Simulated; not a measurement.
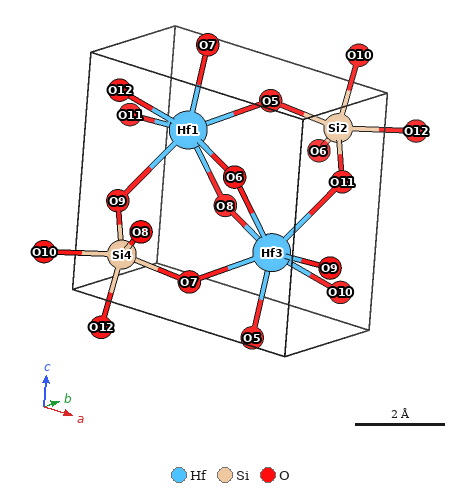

*The input geometry (ball-and-stick view of the cell of the calculation, seen slightly off an axis; bonded neighbours outside the cell are drawn too; atoms are numbered from 1 in the order of the input).*

Band-structure calculation of HfSiO₄ (part 1 of 2)

The run: band-structure calculation of HfSiO₄ (P-1, 12 atoms in the cell). Method and program: DFT, PBE0, plane waves, PAW, no spin polarisation.

The structure was built on a prototype by a generator; it need not be a known phase. The geometry comes from this level: r2SCAN. Figures and captions count atoms from 1; the log counts them from 0 in places.

Input:
```yaml
crystal:
  lattice:
    - [5.2467992308, 0.2053081714, -0.1681202577]
    - [0.2082410827, 4.6192888998, 0.5144957973]
    - [-1.0744888056, 0.4837636345, 5.2529580973]
  atoms:
    - { symbol: Hf, position: [0.304491351, 0.4509429246, 0.7086196069] }
    - { symbol: Si, position: [0.8148108881, 0.9235442028, 0.8086883666] }
    - { symbol: Hf, position: [0.695508649, 0.5490570754, 0.2913803931] }
    - { symbol: Si, position: [0.1851891119, 0.0764557972, 0.1913116334] }
    - { symbol: O, position: [0.5773954614, 0.7037709253, 0.8814308094] }
    - { symbol: O, position: [0.6207053777, 0.224139348, 0.6247841762] }
    - { symbol: O, position: [0.4226045386, 0.2962290747, 0.1185691906] }
    - { symbol: O, position: [0.3792946223, 0.775860652, 0.3752158238] }
    - { symbol: O, position: [0.0630607438, 0.3002406584, 0.3583602035] }
    - { symbol: O, position: [0.8936826913, 0.8973152234, 0.1409405316] }
    - { symbol: O, position: [0.9369392562, 0.6997593416, 0.6416397965] }
    - { symbol: O, position: [0.1063173087, 0.1026847766, 0.8590594684] }
kpoints:
  mp_grid: { grid: [4, 4, 4] }
  band_path:
    path:
      - [0.0, 0.0, 0.0]
      - [-0.5, 0.0, 0.0]
      - [0.0, 0.5, 0.0]
      - [0.0, 0.0, -0.5]
      - [0.5, -0.5, -0.5]
      - [0.0, -0.5, -0.5]
      - [0.5, 0.0, -0.5]
      - [-0.5, -0.5, 0.0]
      - [0.4375, -0.197917, 0.479167]
    npoints: 1
hamiltonian:
  xc: pbe0
scf:
  occupations: { method: fixed }
  n_extra_bands: 7
output:
  forces: true
  stress: true
  eigenvalues: true
  write_density: true
  write_potential: true
  elf: true
  volumetric_format: npy
```

Run on 1 × NVIDIA H100 80GB HBM3, 2 threads of AMD EPYC (Zen 3), 1656 GiB of memory available, shared host.

Log:
```
Warning: output.stress: scf.convergence.dr2_threshold = 1e-7 eV (the SCF's general default) is looser than the 1.2e-9 eV advised for a printed stress (1e-10 eV for each atom of the cell: 12). What an SCF threshold leaves in a stress goes as its square root, and in the free energy as the threshold itself, and one threshold admits the most on a small cell: of the crystals measured, under no hybrid functional and no lock of the moments, on runs that ended without the residual-converged pass, on stresses that held no estimate of that error, the worst erred by over 100 MPa in a component at 1e-7 eV an atom and by under 5 at 1e-10. Set scf.convergence.dr2_threshold to 1.2e-9 eV or tighter. The threshold is an SCF's pass mark: one that does not reach it within its budget of iterations ends unconverged, or closes short of it on a stop that the run arms, and scf.convergence.dr2_threshold's page says what that costs each kind of run
Warning: output.stress: scf.exx.energy_threshold = 1e-6 eV is looser than the 1.2e-7 eV advised for a stress under a hybrid functional (1e-8 eV for each atom of the cell: 12). Every SCF of the exchange loop can meet its threshold on dr2 while the loop round them stops early: no threshold on dr2 bounds what that leaves in the stress. Set scf.exx.energy_threshold to 1.2e-7 eV or tighter. The threshold is the loop's pass mark: a loop that does not reach it within its budget of cycles ends unconverged, and scf.exx.energy_threshold's page has the law
scf.n_extra_bands = 7 over 54 filled bands (N_el = 108.0): the run solves 61 bands
Engine: dft, x86_64-unknown-linux-gnu
Pseudopotentials: kind: paw
Pseudopotential: Hf, paw, valence charge 26, recommended cutoff 420 eV (normal), Hf.paw
Pseudopotential: Si, paw, valence charge 4, recommended cutoff 420 eV (normal), Si.paw
Pseudopotential: O, paw, valence charge 6, recommended cutoff 420 eV (normal), O.paw
Functional definition: PBE0
  parameter a = 0.25
  parameter kappa = 0.804
  parameter beta = 0.06672455060314922
  exchange = (1 - a)*pbe_x(kappa = kappa, mu = beta*pi^2/3) + a*exact_x
  correlation = pbe_c(beta = beta)
davidson cushion auto → on  (no smearing: the cushion is to keep the highest requested band from converging to the state above it; pin scf.eigensolver.cushion to override)
Crystal: 12 atoms, lattice volume = 124.818 Å³
Basis set: ecut = 420 eV, 2427 PW (Γ), exchange–correlation on 72×64×72 points (8 copies of the dense FFT grid, shifted against one another)
Bands: 61, of which v1, the nominal top of the filled ones, is band 54 counted from 1 (53 counted from 0)
Symmetry: 2 space group operations
Space group: P-1 (ITA 2), of the structure as read, at distance tolerance 5.0e-5 Å
k-points: 36 of 64
Non-local potential: Hf, projectors of the file, l = 0: 3, l = 1: 2, l = 2: 2, l = 3: 3
Non-local potential: Si, projectors of the file, l = 0: 2, l = 1: 2, l = 2: 2
Non-local potential: O, projectors of the file, l = 0: 2, l = 1: 2, l = 2: 1
PAW form: soft (Blöchl's): semilocal exchange-correlation on the pseudo side does not see the compensation charge
PAW frozen core: Hf, regenerated for the run's functional, and the local potential with it (the file was generated under x = pbe(κ = 0.804, μ = 0.2195149727645171), c = pbe(β = 0.06672455060314922))
PAW frozen core: Si, regenerated for the run's functional, and the local potential with it (the file was generated under x = pbe(κ = 0.804, μ = 0.2195149727645171), c = pbe(β = 0.06672455060314922))
PAW frozen core: O, regenerated for the run's functional, and the local potential with it (the file was generated under x = pbe(κ = 0.804, μ = 0.2195149727645171), c = pbe(β = 0.06672455060314922))
PAW one-centre angular grid: Hf, 590 points (default); XC on 64 Gauss nodes
PAW one-centre angular grid: Si, 110 points (default); XC on 64 Gauss nodes
PAW one-centre angular grid: O, 110 points (default); XC on 64 Gauss nodes
Initial density: superposition of atomic densities (neutral atoms: chi_scale 0, normalization atom), corrected by the library's trained network
Initial wavefunctions: pseudopotential atomic-orbital guess
Functional: x = pbe(κ = 0.804, μ = 0.2195149727645171), c = pbe(β = 0.06672455060314922), warm-up for x = 0.75 pbe(κ = 0.804, μ = 0.2195149727645171) + 0.25 exact, c = pbe(β = 0.06672455060314922)
SCF iter   1: F=—  HF=-37270.344899 eV  |F-HF|=—  |Δ(HF+E_count)|=         —  Δρ=3.60e-3  dr2=6.61e-3  ethr=1.77e-3  ⟨swp⟩=6.1  Hψ=9644  notcnv=0
preconditioner: auto → none  [insulator: Δε(μ)=4.679 eV  Ē_g=16.496 eV  n_scr=38 (ndim 8)  ℏωp=33.9 eV  f_vac=0.037]
SCF iter   2: F=—  HF=-37270.352392 eV  |F-HF|=—  |Δ(HF+E_count)|=   7.49e-3  Δρ=2.01e-3  dr2=2.42e-3  ethr=6.12e-6  ⟨swp⟩=5.0  Hψ=8625  notcnv=0
SCF iter   3: F=-37270.352557 eV  HF=-37270.352942 eV  |F-HF|=3.85e-4  |Δ(HF+E_count)|=   5.50e-4  Δρ=1.13e-3  dr2=9.98e-4  ethr=2.24e-6  ⟨swp⟩=3.4  Hψ=6030  notcnv=0
SCF 1 stopped early in 3 iterations: F = -37270.352557 eV  dr2 = 9.98e-4
  greatest PAW one-centre occupation: 0.999 electrons in one spin orbital (limit 2), on the Hf atom at site 2 (counted from 0), in its partial waves of l = 0
Initial density: handed on by an earlier stage of this run
Initial wavefunctions: those handed on with the density
Functional: x = 0.75 pbe(κ = 0.804, μ = 0.2195149727645171) + 0.25 exact, c = pbe(β = 0.06672455060314922)
Exchange kernel: α = 0.2500, full range, Wigner–Seitz truncation, v(0) = 13732.8270 eV·Å³, q-mesh 4×4×4, nearest image of the exchange supercell L = 18.61 Å, pair-density grid 25×24×25, without the augmentation charges, whose exchange is taken in its separable form by FFT convolution over the k-point mesh (sized by the pseudopotential files, 36×32×36 at the most), smooth part of the exact exchange by density-matrix convolution in up to 5.78 GiB of GPU memory as planned if the GPU has room (build and FFT work areas not counted)
Frozen-core exchange: fock
SCF iter   1: F=—  HF=-37267.977620 eV  |F-HF|=—  |Δ(HF+E_count)|=         —  Δρ=9.54e-3  dr2=1.26e-1  ethr=9.24e-6  ⟨swp⟩=6.1  Hψ=10675  notcnv=0
preconditioner: auto → none  [insulator: Δε(μ)=7.365 eV  Ē_g=20.457 eV  n_scr=38 (ndim 8)  ℏωp=33.9 eV  f_vac=0.038]
SCF iter   2: F=—  HF=-37267.861408 eV  |F-HF|=—  |Δ(HF+E_count)|=   1.16e-1  Δρ=6.01e-3  dr2=2.93e-2  ethr=9.24e-6  ⟨swp⟩=4.0  Hψ=8646  notcnv=0
SCF iter   3: F=—  HF=-37267.854442 eV  |F-HF|=—  |Δ(HF+E_count)|=   6.97e-3  Δρ=1.89e-3  dr2=9.51e-3  ethr=9.24e-6  ⟨swp⟩=3.1  Hψ=6961  notcnv=0
SCF iter   4: F=—  HF=-37267.919276 eV  |F-HF|=—  |Δ(HF+E_count)|=   6.48e-2  Δρ=1.80e-3  dr2=4.97e-3  ethr=2.07e-6  ⟨swp⟩=4.0  Hψ=8404  notcnv=0
SCF iter   5: F=—  HF=-37267.917197 eV  |F-HF|=—  |Δ(HF+E_count)|=   2.08e-3  Δρ=7.86e-4  dr2=7.42e-4  ethr=2.07e-6  ⟨swp⟩=4.0  Hψ=6981  notcnv=0
iter 6 solved again at ethr=1.41e-8 eV; its pass at ethr=5.29e-7 eV (dr2=1.52e-5 eV) is discarded
SCF iter   6: F=—  HF=-37267.917005 eV  |F-HF|=—  |Δ(HF+E_count)|=   1.92e-4  Δρ=1.64e-4  dr2=1.61e-4  ethr=1.41e-8  ⟨swp⟩=3.2  Hψ=11566  notcnv=0
SCF iter   7: F=—  HF=-37267.918265 eV  |F-HF|=—  |Δ(HF+E_count)|=   1.26e-3  Δρ=2.87e-4  dr2=1.21e-4  ethr=1.32e-8  ⟨swp⟩=4.9  Hψ=8802  notcnv=0
SCF iter   8: F=-37267.918222 eV  HF=-37267.918224 eV  |F-HF|=1.27e-6  |Δ(HF+E_count)|=   4.13e-5  Δρ=3.20e-5  dr2=4.51e-6  ethr=1.32e-8  ⟨swp⟩=4.0  Hψ=7900  notcnv=0
SCF 2 stopped early in 8 iterations: F = -37267.918222 eV  dr2 = 4.51e-6
  Residual-converged pass: ⟨swp⟩=3.7  Hψ=5847  notcnv=0  max |occ|·‖R‖ = 6.7e-6 eV (tolerance 6.7e-6 eV)  dr2=4.51e-6  dr2_onsite=2.65e-7  max |Δocc| = 0.0e0
  greatest PAW one-centre occupation: 1.003 electrons in one spin orbital (limit 2), on the Hf atom at site 2 (counted from 0), in its partial waves of l = 0
hybrid outer 1: dexx = +6.935e-2 eV, tail = 2.34e-3 eV
Exchange kernel: α = 0.2500, full range, Wigner–Seitz truncation, v(0) = 13732.8270 eV·Å³, q-mesh 4×4×4, nearest image of the exchange supercell L = 18.61 Å, pair-density grid 25×24×25, without the augmentation charges, whose exchange is taken in its separable form by FFT convolution over the k-point mesh (sized by the pseudopotential files, 36×32×36 at the most), smooth part of the exact exchange by density-matrix convolution in up to 5.78 GiB of GPU memory as planned if the GPU has room (build and FFT work areas not counted)
Frozen-core exchange: fock
SCF iter   1: F=—  HF=-37267.917171 eV  |F-HF|=—  |Δ(HF+E_count)|=         —  Δρ=9.00e-5  dr2=3.83e-6  ethr=1.08e-5  ⟨swp⟩=2.0  Hψ=4860  notcnv=0
preconditioner: auto → none  [insulator: Δε(μ)=7.185 eV  Ē_g=20.251 eV  n_scr=38 (ndim 8)  ℏωp=33.9 eV  f_vac=0.041]
SCF iter   2: F=—  HF=-37267.917181 eV  |F-HF|=—  |Δ(HF+E_count)|=   1.02e-5  Δρ=4.21e-5  dr2=7.90e-7  ethr=2.90e-9  ⟨swp⟩=5.2  Hψ=9041  notcnv=0  defer=2
SCF iter   3: F=—  HF=-37267.917181 eV  |F-HF|=—  |Δ(HF+E_count)|=   3.09e-9  Δρ=1.92e-5  dr2=1.44e-7  ethr=6.10e-10  ⟨swp⟩=3.1  Hψ=5299  notcnv=0
SCF iter   4: F=—  HF=-37267.917181 eV  |F-HF|=—  |Δ(HF+E_count)|=   4.64e-7  Δρ=7.78e-6  dr2=3.89e-8  ethr=9.13e-11  ⟨swp⟩=5.7  Hψ=7393  notcnv=0  defer=7
SCF iter   5: F=-37267.917181 eV  HF=-37267.917181 eV  |F-HF|=5.82e-10  |Δ(HF+E_count)|=   5.56e-9  Δρ=1.37e-6  dr2=2.12e-9  ethr=3.39e-11  ⟨swp⟩=3.0  Hψ=5912  notcnv=0
SCF 3 converged in 5 iterations: F = -37267.917181 eV  dr2 = 2.12e-9
  Residual-converged pass: ⟨swp⟩=3.0  Hψ=6193  notcnv=0  max |occ|·‖R‖ = 1.1e-6 eV (tolerance 1.1e-6 eV)  dr2=2.10e-9  dr2_onsite=2.52e-10  max |Δocc| = 0.0e0
hybrid outer 2: dexx = +5.943e-6 eV, tail = 5.39e-7 eV, Δε = 7.61e-3 eV (about 3.78e-4 eV left of the loop's levels), ΔF = 5.66e-3 eV/Å (tail 1.73e-3)
Exchange kernel: α = 0.2500, full range, Wigner–Seitz truncation, v(0) = 13732.8270 eV·Å³, q-mesh 4×4×4, nearest image of the exchange supercell L = 18.61 Å, pair-density grid 25×24×25, without the augmentation charges, whose exchange is taken in its separable form by FFT convolution over the k-point mesh (sized by the pseudopotential files, 36×32×36 at the most), smooth part of the exact exchange by density-matrix convolution in up to 5.78 GiB of GPU memory as planned if the GPU has room (build and FFT work areas not counted)
Frozen-core exchange: fock
SCF iter   1: F=—  HF=-37267.917181 eV  |F-HF|=—  |Δ(HF+E_count)|=         —  Δρ=4.99e-6  dr2=1.70e-8  ethr=2.49e-9  ⟨swp⟩=5.4  Hψ=5212  notcnv=0
SCF iter   2: F=-37267.917181 eV  HF=-37267.917181 eV  |F-HF|=5.97e-10  |Δ(HF+E_count)|=   2.82e-9  Δρ=1.90e-6  dr2=1.76e-9  ethr=1.30e-11  ⟨swp⟩=4.4  Hψ=7110  notcnv=0
SCF 4 converged in 2 iterations: F = -37267.917181 eV  dr2 = 1.76e-9
  Residual-converged pass: ⟨swp⟩=2.0  Hψ=4605  notcnv=0  max |occ|·‖R‖ = 1.9e-6 eV (tolerance 2.4e-6 eV)  dr2=1.77e-9  dr2_onsite=2.17e-10  max |Δocc| = 0.0e0
```

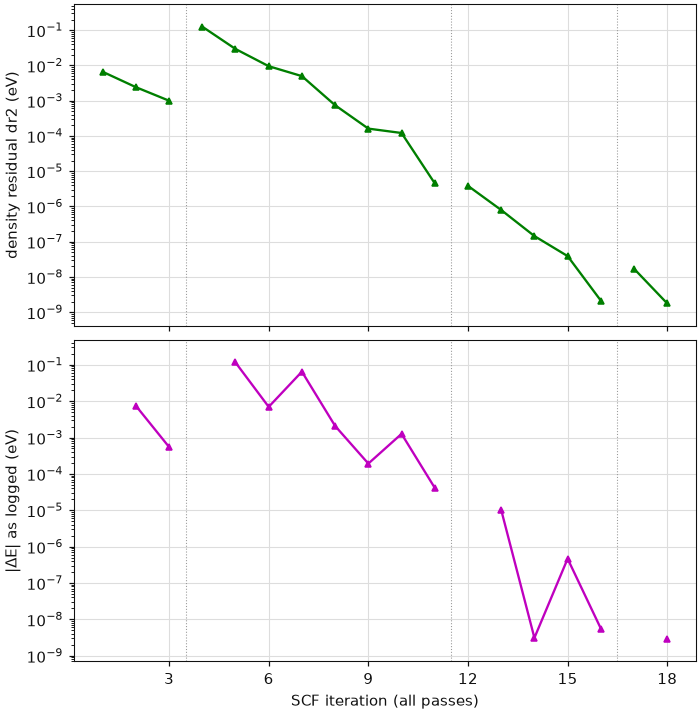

*Convergence of the self-consistent field: density residual dr2 and size of the energy change against the SCF iteration. The run starts with a semilocal functional; after that each stretch between dotted lines is one SCF of the hybrid functional between two exact rebuilds of the exchange operator by the outer loop. Early passes are stopped at a loose threshold.*

The passes take 3, 8, 5 and 2 iterations.

```
hybrid outer 3: dexx = +6.390e-9 eV, tail = 4.66e-9 eV, Δε = 1.52e-4 eV (about 2.97e-5 eV left of the loop's levels), ΔF = 9.09e-5 eV/Å (tail 1.76e-4)
NSCF: frozen V_eff on 9 k-points
hybrid SCF converged: 3 outer / 15 inner (+3 warm-up), last move |dexx| = 6.39e-9 eV, tail = 4.66e-9 eV
Stability not checked: this state was not tested for a lower state beside it, because the functional holds exact exchange (a hybrid, or Hartree-Fock), whose exchange loop this test does not read (fock_operator; see scf.lower_state_search)
Free energy (F): -37267.917181 eV
Frozen-core exchange: fock
Harris-Foulkes:  -37267.917181 eV  (|F-HF|=5.97e-10)
Internal energy: -37267.917181 eV  (E = F + TS)
E sigma→0 (E₀):  -37267.917181 eV
Fermi energy:    9.295976 eV
--- Per-component energies (eV) ---
  E_band       = -432.645274
  E_kinetic    = 2353.835533
  E_local      = -15419.386959  (includes V_loc(G=0)·N_el)
  E_nonlocal   = -2094.127354
  E_hartree    = 6908.855514
  E_xc         = -1004.539458
  E_vxc        = -1068.434041  (∫ρ·V_xc dr)
  E_exx        = -446.502480  (= α·E_x^exact, valence–valence)
  E_paw        = -15973.074588  (= ΣΔE_a)
  E_vpaw       = 2870.742219  (= ΣTr[D̂ρ^β])
  E_aug_tail   = 0.019957  (compensation charges beyond the density's cutoff)
  E_ewald      = -11594.906004
  E_core_change = 1.908657  (= ΣΔE_core)
  E_smearing   = -0.000000  (= −TS)
  E_closure    = 0.000001  (closes the sum)
  Σ components = -37267.917181   (vs F -37267.917181, Δ=0.00e0)
```

The PBE0 single point behind this (12 atoms in its input) took 89 s of wall time on one NVIDIA H100 GPU, with 2 threads of AMD EPYC 7R13 (Zen 3). The machine was shared, and the program was a development build.
